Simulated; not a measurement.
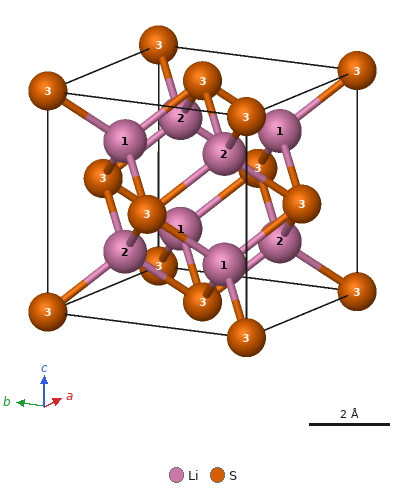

Fig. 1: The starting structure (ball-and-stick view of the cell 4 times as large as that of the calculation, set on its symmetry axes, seen at an oblique angle; atoms are numbered from 1 in the order of the input).

## Run report: Li₂S, geometry relaxation (part 1 of 2)

Li₂S (Fm-3m, 3 atoms in the cell), computed with DFT, PBE, plane waves, PAW, no spin polarisation.

The structure is a generated one, with these elements put on the sites of a known structure type; it need not be a known phase. Figures and captions count atoms from 1; the log counts them from 0 in places.

Input:
```yaml
crystal:
  lattice:
    - [0.0, 2.87033, 2.87033]
    - [2.87033, 0.0, 2.87033]
    - [2.87033, 2.87033, 0.0]
  atoms:
    - { symbol: Li, position: [0.25, 0.25, 0.25] }
    - { symbol: Li, position: [0.75, 0.75, 0.75] }
    - { symbol: S, position: [0.0, 0.0, 0.0] }
  symmetry: { tolerance: 0.0003 }
kpoints:
  mp_grid: { grid: [5, 5, 5], shift: [0, 0, 0] }
magnetization:
  spin_polarized: false
scf:
  occupations: { method: methfessel_paxton, width: 0.0238 }
  initial_density: { chi_scale: 0.1 }
hamiltonian:
  pseudopotentials: { kind: paw }
  xc: pbe
basis:
  ecutwfc: 420
output:
  forces: true
  stress: true
  eigenvalues: true
  write_density: true
  write_potential: true
  elf: true
  volumetric_format: npy
relax:
  max_steps: 40
  cell: {}
```

Run on 1 thread of Arm Neoverse V1, 24 GiB of memory available, shared host.

Run as:
```bash
dft run input.yaml --threads 1 --pin off --max-ram 2560MiB --backend cpu --events-out ev --progress --plain --runs-dir out
```

The program's output:
```
Engine: dft, aarch64-unknown-linux-gnu
Pseudopotentials: kind: paw
Pseudopotential: Li, paw, valence charge 3, recommended cutoff 420 eV (normal), Li.paw
Pseudopotential: S, paw, valence charge 6, recommended cutoff 420 eV (normal), S.paw
Functional definition: PBE
  parameter kappa = 0.804
  parameter beta = 0.06672455060314922
  exchange = pbe_x(kappa = kappa, mu = beta*pi^2/3)
  correlation = pbe_c(beta = beta)
Crystal: 3 atoms, lattice volume = 47.296 Å³
Basis set: ecut = 420 eV, 941 PW (Γ), exchange–correlation on 60×60×60 points (8 copies of the dense FFT grid, shifted against one another)
Bands: 10, of which v1, the nominal top of the filled ones, is band 6 counted from 1 (5 counted from 0)
Symmetry: 48 space group operations
Space group: Fm-3m (ITA 225), of the structure as read, at distance tolerance 1.1e-3 Å
k-points: 10 of 125
Non-local potential: Li, projectors of the file, l = 0: 3, l = 1: 2, l = 2: 1
Non-local potential: S, projectors of the file, l = 0: 2, l = 1: 2, l = 2: 2
PAW form: soft (Blöchl's): semilocal exchange-correlation on the pseudo side does not see the compensation charge
PAW one-centre angular grid: Li, 110 points (default); XC on 64 Gauss nodes
PAW one-centre angular grid: S, 110 points (default); XC on 64 Gauss nodes
Initial density: superposition of atomic densities (chi_scale 0.1, normalization cell, long waves kept (reshape's long-wave potential 0.00 eV rms))
Initial wavefunctions: pseudopotential atomic-orbital guess
Functional: x = pbe(κ = 0.804, μ = 0.2195149727645171), c = pbe(β = 0.06672455060314922)
SCF iter   1: F=—  HF=-1315.542243 eV  |F-HF|=—  |Δ(HF+E_count)|=         —  Δρ=2.42e-2  dr2=2.93e-1  ethr=3.10e-3  ⟨swp⟩=5.1  Hψ=622  notcnv=0
preconditioner: auto → none  [insulator: Δε(μ)=3.680 eV  Ē_g=10.787 eV  σ=0.024 eV  W_gap=1.00  n_scr=8 (ndim 8)  ℏωp=15.3 eV  f_vac=0.000  D(μ)=0.00/eV (n_scr^D=0)  ε∞_Penn≈3.0]
SCF iter   2: F=—  HF=-1315.496419 eV  |F-HF|=—  |Δ(HF+E_count)|=   4.58e-2  S|Δr|=    0.00e0  Δρ=1.22e-2  dr2=6.27e-2  ethr=2.44e-3  ⟨swp⟩=2.0  Hψ=204  notcnv=0
SCF iter   3: F=—  HF=-1315.505366 eV  |F-HF|=—  |Δ(HF+E_count)|=   8.95e-3  S|Δr|=    0.00e0  Δρ=3.23e-3  dr2=1.02e-2  ethr=5.23e-4  ⟨swp⟩=2.4  Hψ=168  notcnv=0
SCF iter   4: F=—  HF=-1315.502951 eV  |F-HF|=—  |Δ(HF+E_count)|=   2.41e-3  S|Δr|=    0.00e0  Δρ=4.59e-4  dr2=1.68e-4  ethr=8.50e-5  ⟨swp⟩=2.1  Hψ=171  notcnv=0
SCF iter   5: F=—  HF=-1315.503051 eV  |F-HF|=—  |Δ(HF+E_count)|=   9.99e-5  S|Δr|=    0.00e0  Δρ=1.94e-4  dr2=3.00e-5  ethr=1.40e-6  ⟨swp⟩=2.0  Hψ=151  notcnv=0
SCF iter   6: F=—  HF=-1315.503099 eV  |F-HF|=—  |Δ(HF+E_count)|=   4.83e-5  S|Δr|=    0.00e0  Δρ=3.57e-5  dr2=1.02e-6  ethr=2.50e-7  ⟨swp⟩=2.2  Hψ=130  notcnv=0
SCF iter   7: F=-1315.503099 eV  HF=-1315.503099 eV  |F-HF|=7.06e-9  |Δ(HF+E_count)|=   2.93e-7  S|Δr|=    0.00e0  Δρ=3.64e-6  dr2=1.13e-8  ethr=8.33e-10  ⟨swp⟩=9.0  Hψ=652  notcnv=0
SCF 1 converged in 7 iterations: F = -1315.503099 eV  dr2 = 1.13e-8
  greatest PAW one-centre occupation: 1.000 electrons in one spin orbital (limit 2), on the Li atom at site 1 (counted from 0), in its partial waves of l = 0
relax step   1: F+E_penalty+E_count = -1315.50309915 eV  Δ(F+E_penalty+E_count) = +0.000e0 eV  max|allowed force component| = 2.313e-17 eV/Å  Δτ_max = 0.0000 Å  P = -0.711 GPa  Ω = 47.296 Å³  (7 SCF iters, dr2 threshold 1.00e-7 eV, accepted)
Crystal: 3 atoms, lattice volume = 46.734 Å³
Initial density: handed on by an earlier stage of this run
Initial wavefunctions: those handed on with the density
iter 1 solved again at ethr=2.45e-7 eV; its pass at ethr=3.10e-3 eV (dr2=2.94e-5 eV) is discarded
SCF iter   1: F=—  HF=-1315.504741 eV  |F-HF|=—  |Δ(HF+E_count)|=         —  Δρ=1.97e-4  dr2=2.87e-5  ethr=2.45e-7  ⟨swp⟩=2.0  Hψ=757  notcnv=0
preconditioner: auto → none  [insulator: Δε(μ)=3.673 eV  Ē_g=10.880 eV  σ=0.024 eV  W_gap=1.00  n_scr=8 (ndim 8)  ℏωp=15.4 eV  f_vac=0.001  D(μ)=0.00/eV (n_scr^D=0)  ε∞_Penn≈3.0]
SCF iter   2: F=—  HF=-1315.504794 eV  |F-HF|=—  |Δ(HF+E_count)|=   5.30e-5  S|Δr|=    0.00e0  Δρ=1.02e-4  dr2=7.68e-6  ethr=2.39e-7  ⟨swp⟩=1.9  Hψ=119  notcnv=0
SCF iter   3: F=-1315.504796 eV  HF=-1315.504796 eV  |F-HF|=2.88e-8  |Δ(HF+E_count)|=   1.95e-6  S|Δr|=    0.00e0  Δρ=7.60e-6  dr2=5.59e-8  ethr=2.50e-9  ⟨swp⟩=6.9  Hψ=710  notcnv=0
SCF 2 converged in 3 iterations: F = -1315.504796 eV  dr2 = 5.59e-8
relax step   2: F+E_penalty+E_count = -1315.50479581 eV  Δ(F+E_penalty+E_count) = -1.697e-3 eV  max|allowed force component| = 9.098e-17 eV/Å  Δτ_max = 0.0000 Å  P = -0.247 GPa  Ω = 46.734 Å³  energy of the carried Pulay correction = +7.599e-6 eV  (3 SCF iters, dr2 threshold 3.00e-7 eV, accepted)
Crystal: 3 atoms, lattice volume = 46.440 Å³
Basis set: ecut = 420 eV, 893 PW (Γ), exchange–correlation on 60×60×60 points (8 copies of the dense FFT grid, shifted against one another)
iter 1 solved again at ethr=7.75e-8 eV; its pass at ethr=3.10e-3 eV (dr2=9.30e-6 eV) is discarded
SCF iter   1: F=—  HF=-1315.504965 eV  |F-HF|=—  |Δ(HF+E_count)|=         —  Δρ=1.09e-4  dr2=9.08e-6  ethr=7.75e-8  ⟨swp⟩=2.0  Hψ=731  notcnv=0
preconditioner: auto → none  [insulator: Δε(μ)=3.673 eV  Ē_g=10.911 eV  σ=0.024 eV  W_gap=1.00  n_scr=8 (ndim 8)  ℏωp=15.4 eV  f_vac=0.002  D(μ)=0.00/eV (n_scr^D=0)  ε∞_Penn≈3.0]
SCF iter   2: F=—  HF=-1315.505020 eV  |F-HF|=—  |Δ(HF+E_count)|=   5.59e-5  S|Δr|=    0.00e0  Δρ=5.69e-5  dr2=2.35e-6  ethr=7.56e-8  ⟨swp⟩=2.0  Hψ=123  notcnv=0
SCF iter   3: F=-1315.505021 eV  HF=-1315.505021 eV  |F-HF|=3.32e-8  |Δ(HF+E_count)|=   1.01e-6  S|Δr|=    0.00e0  Δρ=9.61e-6  dr2=9.11e-8  ethr=1.27e-9  ⟨swp⟩=5.8  Hψ=569  notcnv=0
SCF 3 converged in 3 iterations: F = -1315.505021 eV  dr2 = 9.11e-8
relax step   3: F+E_penalty+E_count = -1315.50502137 eV  Δ(F+E_penalty+E_count) = -2.256e-4 eV  max|allowed force component| = 1.110e-16 eV/Å  Δτ_max = 0.0000 Å  P = +0.006 GPa  Ω = 46.440 Å³  energy of the carried Pulay correction = +1.160e-5 eV  (3 SCF iters, dr2 threshold 1.52e-7 eV, accepted)
Basis set: ecut = 420 eV, 893 PW (Γ), exchange–correlation on 54×54×54 points (8 copies of the dense FFT grid, shifted against one another)
Initial wavefunctions: pseudopotential atomic-orbital guess (no wavefunctions were taken with the density)
iter 1 solved again at ethr=6.68e-7 eV; its pass at ethr=3.10e-3 eV (dr2=8.01e-5 eV) is discarded
SCF iter   1: F=—  HF=-1315.505152 eV  |F-HF|=—  |Δ(HF+E_count)|=         —  Δρ=9.79e-6  dr2=8.67e-8  ethr=6.68e-7  ⟨swp⟩=2.2  Hψ=864  notcnv=0
eigensolver tolerance schedule: the retry pair's looser diagonalisation over-reported the residual by 922.94 of it (diagonalisation noise at 0.25 of the residual, at the tolerance the schedule requests for it); recorded, not acted on — ethr = c·dr2/N_el stays at c = 1.0e-1
preconditioner: auto → none  [insulator: Δε(μ)=3.676 eV  Ē_g=10.912 eV  σ=0.024 eV  W_gap=1.00  n_scr=8 (ndim 8)  ℏωp=15.4 eV  f_vac=0.002  D(μ)=0.00/eV (n_scr^D=0)  ε∞_Penn≈3.0]
SCF iter   2: F=—  HF=-1315.505009 eV  |F-HF|=—  |Δ(HF+E_count)|=   1.43e-4  S|Δr|=    0.00e0  Δρ=3.61e-6  dr2=3.78e-9  ethr=7.23e-10  ⟨swp⟩=2.1  Hψ=163  notcnv=0
SCF iter   3: F=—  HF=-1315.505009 eV  |F-HF|=—  |Δ(HF+E_count)|=   1.03e-8  S|Δr|=    0.00e0  Δρ=1.82e-6  dr2=1.12e-9  ethr=3.15e-11  ⟨swp⟩=2.5  Hψ=136  notcnv=0
SCF iter   4: F=-1315.505009 eV  HF=-1315.505009 eV  |F-HF|=1.18e-11  |Δ(HF+E_count)|=   4.06e-9  S|Δr|=    0.00e0  Δρ=1.74e-7  dr2=4.55e-12  ethr=1.00e-12  ⟨swp⟩=4.4  Hψ=461  notcnv=0
SCF 4 converged in 4 iterations: F = -1315.505009 eV  dr2 = 4.55e-12
relax step   4: F+E_penalty+E_count = -1315.50500867 eV  Δ(F+E_penalty+E_count) = +1.270e-5 eV  max|allowed force component| = 8.172e-17 eV/Å  Δτ_max = 0.0000 Å  P = +0.007 GPa  Ω = 46.440 Å³  stress off target by 6.87e-3 GPa  SCF on the basis re-selected at this cell (its energy is not comparable with the rows above)  (4 SCF iters)
```

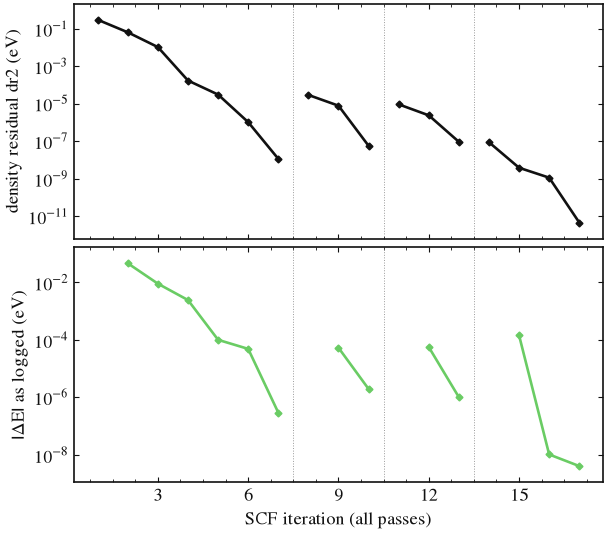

Fig. 2: Convergence of the self-consistent field: density residual dr2 and size of the energy change against the SCF iteration. The dotted lines part the SCF passes of the relaxation: geometry steps, rejected trials and re-solves on a re-selected basis. The passes take 7, 3, 3 and 4 iterations.

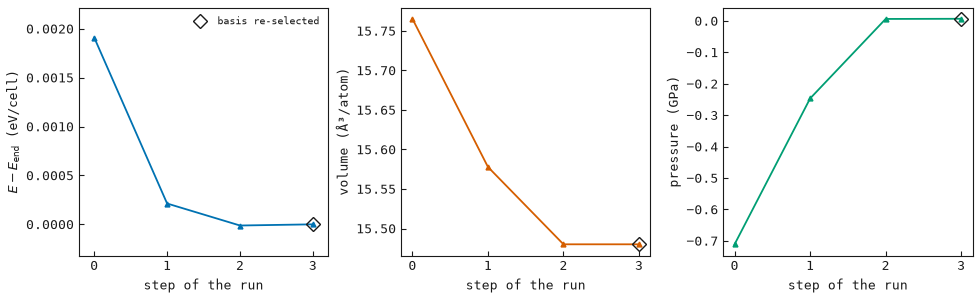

Fig. 3: Progress of the relaxation, step by step (the first geometry is step 0 here and step 1 in the log).

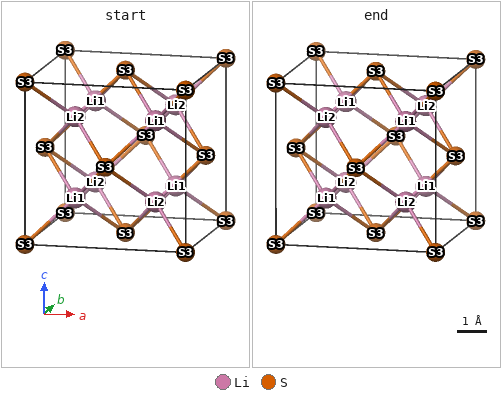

Fig. 4: Before (left) and after (right) the relaxation, at one scale (ball-and-stick view of the cell 4 times as large as that of the calculation, set on its symmetry axes, seen slightly off an axis). The atoms keep their places relative to the cell (all moves are under 0.005 Å). The volume changes by −1.8 %, with a = b = c 5.741 → 5.706 Å (−0.6 %). Among the contacts that change: Li1–S3 2.486 → 2.471 Å. The space group stays Fm-3m (No. 225). Over 2 geometry steps the energy falls by 1.9 meV per cell of the calculation. All forces vanish by symmetry, so only the cell relaxes. Pressure: −0.71 GPa at the start and 0.01 GPa at the end. A last SCF at the same geometry on a re-selected plane-wave basis shifts the energy by +0.0 meV per cell of the calculation. (Atoms are counted from 1 in the order of the input.)

```
basis re-selected at this cell: Δ(F+E_penalty+E_count) = +1.270e-5 eV, ΔP = +0.001 GPa vs the last step (what re-selecting the basis moved, of the pressure what is left beyond the Pulay correction that the steps carried, after the strain that the cell walked since its last selection, with what the two solves' SCF thresholds leave and, on support functions, any second-order correction that the steps lacked; it is no measure of the basis error at this ecutwfc). The dense FFT grid was sized anew with the basis: this SCF ran on 27×27×27 points, the steps before it on 30×30×30, so part of this shift can come from that change (see relax.cell in the input reference). This SCF's stress stands 6.87e-3 GPa from its target on what of the cell is left free (relax.cell.stress_tol is 5.00e-2 GPa) and its largest allowed force component is 8.17e-17 eV/Å (relax.f_tol is 1.00e-2 eV/Å): within both
SCF converged after 4 iterations
Stability not checked: this state was not tested for a lower state beside it, because cold or Methfessel-Paxton smearing, or corrected tetrahedra, fill the levels in a way that the test cannot read (fill_not_monotonic; see scf.lower_state_search)
Free energy (F): -1315.505009 eV
Harris-Foulkes:  -1315.505009 eV  (|F-HF|=1.18e-11)
Internal energy: -1315.505009 eV  (E = F + TS)
E sigma→0 (E₀):  -1315.505009 eV
Fermi energy:    4.150127 eV
Step filling:    the computed levels leave a gap of 3.6759 eV = 154.4 smearing widths at the electron count; against every level under it full and every level over it empty, smearing changes F+E_penalty+E_count by +0.00e0 meV and its σ→0 estimate by +0.00e0 meV
```

Run time: the run behind this (3 atoms in its input) needed 2.2 s of wall time on one thread of Arm Neoverse V1. The machine was shared, so the time is rough. The program was a development build.
